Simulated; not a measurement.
**Band-structure calculation of CaFe2P2 (part 2 of 3)**

CaFe2P2 (I4/mmm, 5 atoms in the cell); DFT r2SCAN, scalar-relativistic, plane waves, PAW, spin-polarised; cutoff 500 eV, 10×10×10 k-mesh, Gaussian smearing of 0.05 eV, collinear spins.

Geometry of the input (Å; fractional positions):
```
-1.8988  1.8988  4.9712
1.8988  -1.8988  4.9712
1.8988  1.8988  -4.9712
Ca 0.0000  0.0000  0.0000
Fe 0.7500  0.2500  0.5000
Fe 0.2500  0.7500  0.5000
P  0.3570  0.3570  -0.0000
P  0.6430  0.6430  0.0000
```

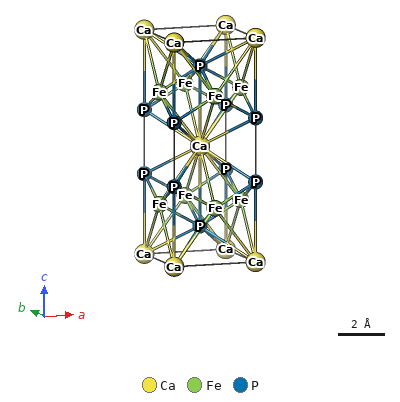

Fig. 1: The structure (ball-and-stick view of the cell 2 times as large as that of the calculation, set on its symmetry axes, seen slightly off an axis). An atom can appear more than once, as a periodic image.

Output, continued
```
SCF iter   1: F=-12313.588095 eV  HF=-12312.919201 eV  |F-HF|=6.69e-1  |Δ(HF+E_count)|=         —  Δρ=8.95e-2 (↑8.95e-2 ↓6.74e-2)  dr2=1.62e0  dr2_τ=1.99e-1  dr2_m=3.73e0  M=4.880 μB ∫|m|=5.443 μB  β_m=0.30  ethr=3.10e-3  ⟨swp⟩=2.0  Hψ=67314  notcnv=0
preconditioner: auto → Kerker (q_TF=auto, 2.586 Å⁻¹)  [metal: Δε(μ)=0.003 eV  Ē_g=15.130 eV  σ=0.050 eV  W_gap=0.04  n_scr=24 (ndim 8)  ℏωp=25.6 eV  f_vac=0.000  D(μ)=5.29/eV (n_scr^D=60)]
spin=Collinear: Kerker preconditioning applied to the charge; magnetization (m = ρ↑ − ρ↓) channel mixes plain (no charge-response kernel on spin).
SCF iter   2: F=-12314.063633 eV  HF=-12313.688428 eV  |F-HF|=3.75e-1  |Δ(HF+E_count)|=   7.69e-1  Δρ=6.71e-2 (↑6.45e-2 ↓6.71e-2)  dr2=9.89e-1  dr2_τ=6.23e-2  dr2_m=2.68e0  M=4.504 μB ∫|m|=5.116 μB  β_m=0.30  ethr=3.10e-3  ⟨swp⟩=2.1  Hψ=14302  notcnv=0  κ⁻¹=1.0e0(r=1)
SCF iter   3: F=-12314.352279 eV  HF=-12314.097569 eV  |F-HF|=2.55e-1  |Δ(HF+E_count)|=   4.09e-1  Δρ=5.44e-2 (↑5.44e-2 ↓5.44e-2)  dr2=6.31e-1  dr2_τ=3.92e-2  dr2_m=1.84e0  M=4.255 μB ∫|m|=4.919 μB  β_m=0.30  ethr=1.90e-3  ⟨swp⟩=2.1  Hψ=13995  notcnv=0  defer=618  κ⁻¹=8.7e-2(r=2)
SCF iter   4: F=-12314.589742 eV  HF=-12314.335715 eV  |F-HF|=2.54e-1  |Δ(HF+E_count)|=   2.38e-1  Δρ=4.61e-2 (↑4.61e-2 ↓3.56e-2)  dr2=9.47e-2  dr2_τ=2.36e-2  dr2_m=1.09e0  M=4.194 μB ∫|m|=4.831 μB  β_m=0.30  ethr=1.21e-3  ⟨swp⟩=3.0  Hψ=17660  notcnv=0  defer=1983  κ⁻¹=5.5e-3(r=3)
SCF iter   5: F=-12314.628441 eV  HF=-12314.536196 eV  |F-HF|=9.22e-2  |Δ(HF+E_count)|=   2.00e-1  Δρ=4.54e-2 (↑3.29e-2 ↓4.54e-2)  dr2=2.30e-1  dr2_τ=2.11e-2  dr2_m=9.98e-1  M=3.829 μB ∫|m|=4.530 μB  β_m=0.30  ethr=1.82e-4  ⟨swp⟩=2.7  Hψ=15084  notcnv=0  defer=2573  κ⁻¹=2.7e-3(r=4)
SCF iter   6: F=-12314.799706 eV  HF=-12314.665724 eV  |F-HF|=1.34e-1  |Δ(HF+E_count)|=   1.30e-1  Δρ=3.61e-2 (↑2.96e-2 ↓3.61e-2)  dr2=6.19e-2  dr2_τ=1.36e-2  dr2_m=7.07e-1  M=3.663 μB ∫|m|=4.383 μB  β_m=0.30  ethr=1.82e-4  ⟨swp⟩=2.5  Hψ=11625  notcnv=0  defer=2593  κ⁻¹=5.4e-4(r=5)
SCF iter   7: F=-12314.866256 eV  HF=-12314.763023 eV  |F-HF|=1.03e-1  |Δ(HF+E_count)|=   9.73e-2  Δρ=2.91e-2 (↑2.60e-2 ↓2.91e-2)  dr2=2.33e-2  dr2_τ=9.39e-3  dr2_m=4.98e-1  M=3.544 μB ∫|m|=4.265 μB  β_m=0.30  ethr=1.19e-4  ⟨swp⟩=2.0  Hψ=11059  notcnv=0  defer=2636  κ⁻¹=2.0e-5(r=6)
SCF iter   8: F=-12314.915545 eV  HF=-12314.829369 eV  |F-HF|=8.62e-2  |Δ(HF+E_count)|=   6.63e-2  Δρ=2.51e-2 (↑2.27e-2 ↓2.51e-2)  dr2=5.40e-3  dr2_τ=6.98e-3  dr2_m=3.76e-1  M=3.413 μB ∫|m|=4.144 μB  β_m=0.30  ethr=4.47e-5  ⟨swp⟩=2.5  Hψ=12620  notcnv=0  defer=2636  κ⁻¹=6.2e-6(r=7)
SCF iter   9: F=-12314.939241 eV  HF=-12314.881549 eV  |F-HF|=5.77e-2  |Δ(HF+E_count)|=   5.22e-2  Δρ=2.38e-2 (↑1.99e-2 ↓2.38e-2)  dr2=1.95e-2  dr2_τ=5.66e-3  dr2_m=3.13e-1  M=3.274 μB ∫|m|=4.006 μB  β_m=0.30  ethr=1.04e-5  ⟨swp⟩=2.2  Hψ=12455  notcnv=0  defer=2636  κ⁻¹=6.1e-6(r=8)
SCF iter  10: F=-12314.956698 eV  HF=-12314.923730 eV  |F-HF|=3.30e-2  |Δ(HF+E_count)|=   4.22e-2  Δρ=2.25e-2 (↑1.74e-2 ↓2.25e-2)  dr2=3.41e-2  dr2_τ=4.69e-3  dr2_m=2.60e-1  M=3.156 μB ∫|m|=3.881 μB  β_m=0.30  ethr=1.04e-5  ⟨swp⟩=2.2  Hψ=11316  notcnv=0  defer=2635  κ⁻¹=2.7e-6(r=8)
SCF iter  11: F=-12314.975824 eV  HF=-12314.957269 eV  |F-HF|=1.86e-2  |Δ(HF+E_count)|=   3.35e-2  Δρ=1.98e-2 (↑1.47e-2 ↓1.98e-2)  dr2=3.33e-2  dr2_τ=3.57e-3  dr2_m=1.93e-1  M=3.086 μB ∫|m|=3.792 μB  β_m=1.20  ethr=1.04e-5  ⟨swp⟩=2.2  Hψ=12301  notcnv=0  defer=2626
Mixer restart at iter 11: flushing history
spin-set hold released at iteration 11 (site moments contracting): the magnetisation degrees of freedom join the quasi-Newton model from the next iteration; the mixer history was flushed
SCF iter  12: F=-12315.009766 eV  HF=-12314.904390 eV  |F-HF|=1.05e-1  |Δ(HF+E_count)|=   5.29e-2  Δρ=2.89e-3 (↑2.35e-3 ↓2.89e-3)  dr2=9.83e-3  dr2_τ=2.92e-4  dr2_m=1.41e-3  M=2.989 μB ∫|m|=3.675 μB  β_m=1.20  ethr=1.04e-5  ⟨swp⟩=2.5  Hψ=16106  notcnv=0  defer=2632  κ⁻¹=1.0e0(r=1)
SCF iter  13: F=-12315.024262 eV  HF=-12314.959056 eV  |F-HF|=6.52e-2  |Δ(HF+E_count)|=   5.47e-2  Δρ=4.23e-3 (↑3.31e-3 ↓4.23e-3)  dr2=9.62e-3  dr2_τ=8.86e-5  dr2_m=6.64e-3  M=2.912 μB ∫|m|=3.578 μB  β_m=1.20  ethr=1.04e-5  ⟨swp⟩=2.3  Hψ=14634  notcnv=0  defer=2632  κ⁻¹=4.4e-3(r=2)
SCF iter  14: F=-12315.046207 eV  HF=-12314.999879 eV  |F-HF|=4.63e-2  |Δ(HF+E_count)|=   4.08e-2  Δρ=2.62e-3 (↑2.62e-3 ↓2.47e-3)  dr2=5.12e-3  dr2_τ=4.19e-5  dr2_m=2.51e-3  M=2.795 μB ∫|m|=3.424 μB  β_m=1.20  ethr=1.04e-5  ⟨swp⟩=2.1  Hψ=14383  notcnv=0  defer=2632  κ⁻¹=2.5e-3(r=3)
SCF iter  15: F=-12315.062699 eV  HF=-12315.051413 eV  |F-HF|=1.13e-2  |Δ(HF+E_count)|=   5.15e-2  Δρ=1.93e-3 (↑7.81e-4 ↓1.93e-3)  dr2=1.44e-3  dr2_τ=5.22e-5  dr2_m=7.41e-4  M=2.663 μB ∫|m|=3.209 μB  β_m=1.20  ethr=9.84e-6  ⟨swp⟩=2.5  Hψ=15407  notcnv=0  defer=2627  κ⁻¹=7.4e-4(r=4)
SCF iter  16: F=-12315.062188 eV  HF=-12315.055842 eV  |F-HF|=6.35e-3  |Δ(HF+E_count)|=   4.43e-3  Δρ=1.37e-3 (↑1.37e-3 ↓1.27e-3)  dr2=1.28e-3  dr2_τ=1.28e-5  dr2_m=9.27e-4  M=2.674 μB ∫|m|=3.227 μB  β_m=1.20  ethr=2.77e-6  ⟨swp⟩=2.1  Hψ=15087  notcnv=0  defer=2637  κ⁻¹=6.8e-4(r=5)
SCF iter  17: F=-12315.065364 eV  HF=-12315.064071 eV  |F-HF|=1.29e-3  |Δ(HF+E_count)|=   8.23e-3  Δρ=1.05e-3 (↑5.92e-4 ↓1.05e-3)  dr2=6.77e-4  dr2_τ=8.82e-6  dr2_m=6.99e-5  M=2.598 μB ∫|m|=3.114 μB  β_m=1.20  ethr=2.46e-6  ⟨swp⟩=2.4  Hψ=14352  notcnv=0  defer=2644  κ⁻¹=2.8e-4(r=6)
SCF iter  18: F=-12315.065951 eV  HF=-12315.065767 eV  |F-HF|=1.84e-4  |Δ(HF+E_count)|=   1.70e-3  Δρ=5.62e-4 (↑3.37e-4 ↓5.62e-4)  dr2=2.19e-4  dr2_τ=4.72e-6  dr2_m=7.79e-5  M=2.566 μB ∫|m|=3.071 μB  β_m=1.20  ethr=1.30e-6  ⟨swp⟩=2.0  Hψ=14042  notcnv=0  defer=2645  κ⁻¹=1.0e-4(r=7)
SCF iter  19: F=-12315.065639 eV  HF=-12315.065049 eV  |F-HF|=5.90e-4  |Δ(HF+E_count)|=   7.19e-4  Δρ=1.07e-3 (↑3.66e-4 ↓1.07e-3)  dr2=3.38e-4  dr2_τ=5.49e-6  dr2_m=2.72e-4  M=2.521 μB ∫|m|=3.005 μB  β_m=1.20  ethr=4.21e-7  ⟨swp⟩=2.9  Hψ=14034  notcnv=0  defer=2645  κ⁻¹=6.2e-5(r=8)
SCF iter  20: F=-12315.066084 eV  HF=-12315.066171 eV  |F-HF|=8.71e-5  |Δ(HF+E_count)|=   1.12e-3  Δρ=2.49e-4 (↑1.82e-4 ↓2.49e-4)  dr2=1.30e-4  dr2_τ=8.85e-7  dr2_m=1.86e-6  M=2.553 μB ∫|m|=3.053 μB  β_m=1.20  ethr=4.21e-7  ⟨swp⟩=2.6  Hψ=13654  notcnv=0  defer=2645  κ⁻¹=3.6e-4(r=8)
SCF iter  21: F=-12315.066125 eV  HF=-12315.066022 eV  |F-HF|=1.03e-4  |Δ(HF+E_count)|=   1.49e-4  Δρ=3.64e-4 (↑2.48e-4 ↓3.64e-4)  dr2=1.39e-5  dr2_τ=9.26e-7  dr2_m=5.37e-5  M=2.535 μB ∫|m|=3.027 μB  β_m=1.20  ethr=2.50e-7  ⟨swp⟩=2.1  Hψ=13047  notcnv=0  defer=2645  κ⁻¹=8.4e-5(r=8)
SCF iter  22: F=-12315.066173 eV  HF=-12315.066167 eV  |F-HF|=5.67e-6  |Δ(HF+E_count)|=   1.45e-4  Δρ=9.66e-5 (↑9.66e-5 ↓4.75e-5)  dr2=4.70e-6  dr2_τ=5.54e-8  dr2_m=2.54e-6  M=2.541 μB ∫|m|=3.037 μB  β_m=1.20  ethr=2.67e-8  ⟨swp⟩=2.6  Hψ=12719  notcnv=0  defer=2648  κ⁻¹=8.2e-6(r=8)
SCF iter  23: F=-12315.066178 eV  HF=-12315.066172 eV  |F-HF|=5.88e-6  |Δ(HF+E_count)|=   4.68e-6  Δρ=5.21e-5 (↑5.21e-5 ↓3.56e-5)  dr2=4.98e-7  dr2_τ=1.43e-8  dr2_m=1.12e-6  M=2.542 μB ∫|m|=3.038 μB  β_m=1.20  ethr=9.04e-9  ⟨swp⟩=1.8  Hψ=8740  notcnv=0  defer=2646  κ⁻¹=5.9e-6(r=8)
SCF iter  24: F=-12315.066180 eV  HF=-12315.066176 eV  |F-HF|=3.69e-6  |Δ(HF+E_count)|=   4.46e-6  Δρ=3.09e-5 (↑3.09e-5 ↓2.54e-5)  dr2=1.61e-7  dr2_τ=4.40e-9  dr2_m=4.23e-7  M=2.543 μB ∫|m|=3.040 μB  β_m=1.20  ethr=9.58e-10  ⟨swp⟩=2.0  Hψ=11738  notcnv=0  defer=2646  κ⁻¹=2.1e-6(r=8)
SCF iter  25: F=-12315.066182 eV  HF=-12315.066181 eV  |F-HF|=6.64e-7  |Δ(HF+E_count)|=   5.12e-6  Δρ=1.79e-5 (↑1.79e-5 ↓1.42e-5)  dr2=1.24e-7  dr2_τ=1.64e-9  dr2_m=1.19e-7  M=2.545 μB ∫|m|=3.042 μB  β_m=1.20  ethr=1.92e-10  ⟨swp⟩=3.4  Hψ=20914  notcnv=0  κ⁻¹=1.6e-6(r=8)
iter 26 did not close the SCF: its close was put off for a magnetic moment that had not settled (scf_convergence_deferred on its scf_iter line)
SCF iter  26: F=-12315.066183 eV  HF=-12315.066183 eV  |F-HF|=3.50e-8  |Δ(HF+E_count)|=   1.23e-6  Δρ=9.84e-6 (↑9.84e-6 ↓4.33e-6)  dr2=5.26e-8  dr2_τ=7.65e-10  dr2_m=1.89e-8  M=2.546 μB ∫|m|=3.045 μB  β_m=1.20  ethr=1.92e-10  ⟨swp⟩=3.0  Hψ=20808  notcnv=0  κ⁻¹=1.0e-6(r=8)
SCF iter  27: F=-12315.066183 eV  HF=-12315.066183 eV  |F-HF|=7.07e-8  |Δ(HF+E_count)|=   2.07e-8  Δρ=6.02e-6 (↑6.02e-6 ↓2.60e-6)  dr2=1.93e-8  dr2_τ=2.32e-10  dr2_m=5.38e-9  M=2.546 μB ∫|m|=3.044 μB  ethr=1.01e-10  ⟨swp⟩=1.0  Hψ=22260  notcnv=0
SCF 2 converged in 27 iterations: F = -12315.066183 eV  dr2 = 1.93e-8
  greatest PAW one-centre occupation: 1.003 electrons in one spin orbital (limit 2), on the Fe atom at site 2 (counted from 0), in its partial waves of l = 1
WARN: the starting moments were not kept: the SCF closed with an absolute magnetisation of 9.2e-9 μB, where they sum to 0.1 μB in size (2 sites). That is at most 0.1 of that sum. Measured as dr2_m measures the in/out step, that magnetisation stands 1.9e-17 eV from none, at or under the dr2_threshold of 1.0e-7 eV: it is no larger than a step whose dr2_m would equal this threshold. The system may hold no moment; this SCF shows only that its start led to no more than that. This SCF took its magnetisation from a saved state (the deck's checkpoint.read, a session's seed or a resume), or from the single point or search that the run made first, and not from the starting moments. Where the run's atoms have moved since that state, how it is taken is a key of its own (checkpoint.density_extrapolation: follow_atoms, where typed, takes the whole of its magnetisation to them with its atoms, but for some exceptions; the density_extrapolation keyword of a session's seed is the same key). To be rid of a resumed run's state, run its deck in a fresh run directory. To be rid of the state of a single point that the run made first, give starting moments in the input or, where a deck that gives them still makes one, type scf.lower_state_search: off. To try another start, run it without that state.
this state was not tested for a lower state beside it, because the mixer in use, unlike msr1, does not test its closes by its own steps (another_mixer; see scf.mixing.algorithm and scf.lower_state_search)
NSCF: frozen V_eff on 130 k-points
NSCF: frozen V_eff on 288 k-points
SCF converged after 3 iterations
Magnetization: 0.0000 μB (26.0000 up, 26.0000 down)
Absolute magnetization: 0.0000 μB (∫|ρ↑−ρ↓|, with the PAW one-centre terms)
Spin contamination: 0.0000 ħ² per cell (⟨S²⟩ above its minimum at these occupations)
Per-site moments (μB) at R_I (Å): [(-8.88111773819524e-12, 1.2533645977806704), (1.3970804372446159e-9, 0.897853994160308), (1.3970804233012186e-9, 0.897853994160308), (7.034479381450971e-10, 0.8978539941603081), (7.034478925097966e-10, 0.897853994160308)]
Free energy (F): -12315.447901 eV
Harris-Foulkes:  -12315.447901 eV  (|F-HF|=3.00e-10)
Internal energy: -12315.445708 eV  (E = F + TS)
E sigma→0 (E₀):  -12315.446804 eV
Entropy (-TS):   -0.002193 eV (-0.439 meV/atom)
Fermi energy:    13.568667 eV
--- Per-component energies (eV) ---
  E_band       = -651.154482
  E_kinetic    = 1146.087817
  E_local      = -6964.740257  (includes V_loc(G=0)·N_el)
  E_nonlocal   = 561.352703
  E_hartree    = 2975.056196
  E_xc         = -488.583294
  E_vxc        = -673.690292  (∫ρ·V_xc dr)
  E_paw        = -4768.300575  (= ΣΔE_a)
  E_vpaw       = -713.140279  (= ΣTr[D̂ρ^β])
  E_aug_tail   = 0.000516  (compensation charges beyond the density's cutoff)
  E_vtau       = 42.861185  (kinetic-family band-sum trace: ∫τ·v_τ [+ j·A + Jᵃ·Aᵃ] dr)
  E_ewald      = -4775.337515
  E_core_change = -0.981299  (= ΣΔE_core)
  E_smearing   = -0.002193  (= −TS)
  E_closure    = 0.000000  (closes the sum)
  Σ components = -12315.447901   (vs F -12315.447901, Δ=0.00e0)
--- Forces (eV/Å), atoms counted from 1 ---
  atom   1  Ca     0.00000000     0.00000000     0.00000000
  atom   2  Fe     0.00000000     0.00000000     0.00000000
  atom   3  Fe     0.00000000     0.00000000     0.00000000
  atom   4  P      0.00000000     0.00000000    -0.00030933
  atom   5  P      0.00000000     0.00000000     0.00030933
  max |Σ_I F_I| component: 3.12e-17 eV/Å
--- Stress (GPa, compression-positive) ---
        0.001195       0.000000       0.000000
        0.000000       0.001195       0.000000
        0.000000      -0.000000      -0.008549
  P = ⅓ Tr σ = -0.0021 GPa (-0.021 kbar)
--- Band table (eV; the first three rows and the last of 204) ---
  k-point 0 ↑: bands = ["-76.4179", "-76.3930", "-41.3200", "-41.3200", "-41.1957", "-41.1957", "-41.0054", "-40.9756", "-28.7716", "-8.9428", "-8.9428", "-8.9427", "-0.3414", "2.7134", "6.8048", "9.1185", "9.1185", "9.3049", "9.9174", "9.9174", "10.4624", "12.7025", "12.8948", "12.9635", "13.3446", "13.3446", "14.3309", "14.6085", "16.1384", "16.1384", "18.1702", "18.2534", "18.7433", "18.9494", "18.9904", "19.4444", "19.4444", "19.8651", "23.0234", "23.0234", "23.0415", "23.8228", "23.8228", "24.9807", "25.2644", "26.8814"]
  k-point 1 ↑: bands = ["-76.4167", "-76.3942", "-41.3217", "-41.3070", "-41.2094", "-41.1944", "-41.0039", "-40.9770", "-28.7701", "-8.9581", "-8.9531", "-8.9389", "-0.1674", "2.7019", "6.9533", "8.8372", "9.1433", "9.4123", "9.5381", "9.9585", "10.5861", "12.6104", "12.8218", "12.8668", "13.1838", "13.1940", "14.3035", "14.4531", "15.5303", "16.7289", "18.2069", "18.2671", "18.7155", "19.2968", "19.3538", "19.4875", "19.7001", "20.4862", "21.8972", "22.6170", "23.3372", "23.4685", "23.9342", "24.8696", "26.1401", "26.6675"]
```

Time and hardware: the r2SCAN single point behind this (5 atoms in its input) took 48 s of wall time on 4 threads of AMD EPYC 9R45 (Zen 5), with a peak memory of 1.4 GiB. Launch command: `dft run input.yaml --threads 4 --pin off --max-ram 7168MiB --backend cpu --events-out ev --progress --plain --runs-dir out`. The host was shared with other jobs. The program was a development build.
